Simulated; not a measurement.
System: AlGaAs2 (ordered alloy on zincblende lattice), space group P-4m2 (No. 115), 4 atoms in the cell, relaxed with r2SCAN.

```
Al As Ga
1.0
     4.01551    0.00000    0.00000
     0.00000    4.01551    0.00000
     0.00000    0.00000    5.66230
Al As Ga
1 2 1
Direct
  0.00000 0.00000 0.00000
  0.00000 0.50000 0.24927
  0.50000 0.00000 0.75073
  0.50000 0.50000 0.50000
```

Level of theory: PBE, built-in PAW set, no spin polarisation, no spin-orbit coupling, 6×6×4 k mesh, 420 eV cutoff, Fermi-Dirac smearing of 0.02 eV.

Predict the main features of the density of states.

There is a gap; over the k points computed it is 1.07 eV (direct to within 0.02 eV). Within the window shown, the tallest peak of the filled states lies 1.9 eV under the valence-band top, at about 3.4 states per eV and cell.

Spin-orbit coupling is left out, which matters for As. LDA, GGA and most meta-GGA functionals understate gaps. The cell was built by a generator and needn't be a form met in nature.

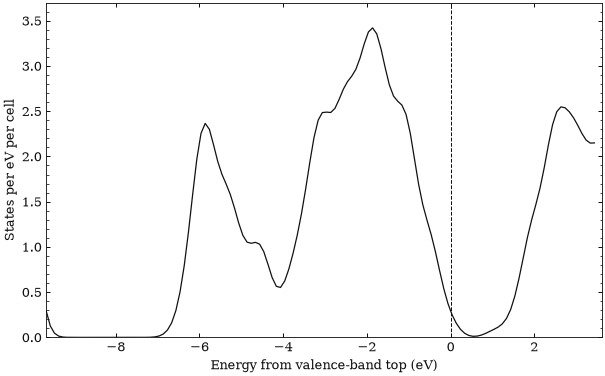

Density of states. Energies are counted from the top of the valence band. The DOS curve is built from the levels of the k mesh with Gaussians 0.55 eV wide, which also blur the band edges; ripples of that width can come from the mesh.

Timing: the PBE band structure behind this (4 atoms in its input) took 7.9 s on 2 threads (processor not recorded). The program was a development build.
